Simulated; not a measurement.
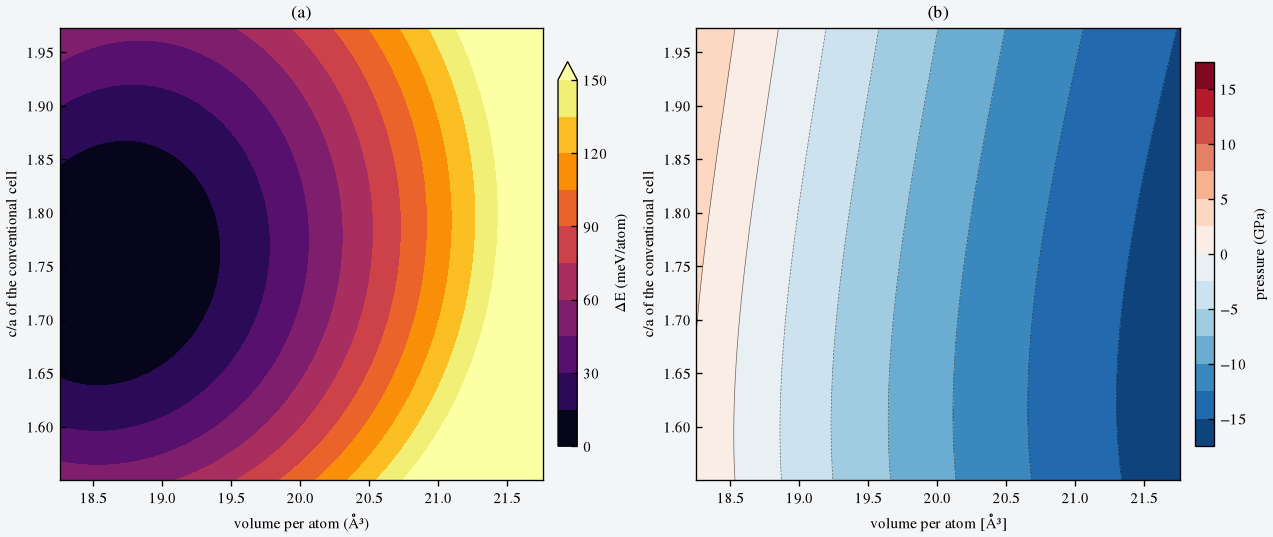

ThSeO (P4/nmm, No. 129; 6 atoms in the cell). 
- The energy is mapped over volume and the cell's shape.
- The first coordinate is: volume per atom; the second: c/a of the conventional cell.
- Nothing is relaxed (fractional coordinates fixed).
- The scan uses an 11 × 11 grid.
- Points are written as (first, second).
- All energies are given in meV/atom relative to the lowest grid point.
- The calculation used an electronic-structure code, DFT PBEsol, scalar-relativistic, plane waves, PAW. Settings: cutoff 420 eV, k-mesh 10×10×6 in the order of the run's cell vectors, gaussian smearing 0.05 eV, no spin polarisation.

Panel (a) is the energy; panel (b) is the computed pressure, in GPa.

Drawn: filled contours, one colour for all values above the top of the scale. Between grid points the surface is interpolated.

Q: How does the pressure vary over the map, and what is it at the lowest grid point?

A: It runs from −16.5 GPa at (21.763 Å³, 1.627) to 4.9 GPa at (18.254 Å³, 1.973). At the lowest grid point, (18.605 Å³, 1.749), it is 0.0 GPa. The pressure is minus the slope of the energy with volume, so it vanishes at the true minimum, which need not be a grid point.

Time and hardware: the run behind this (6 atoms in its input) needed 18 min (wall time) on 4 threads of Arm Neoverse V1. The command was `dft run input.yaml --threads 4 --pin off --max-ram 10240MiB --backend cpu --events-out ev --progress --plain --runs-dir out`. The host was shared with other jobs. The program was a development build.
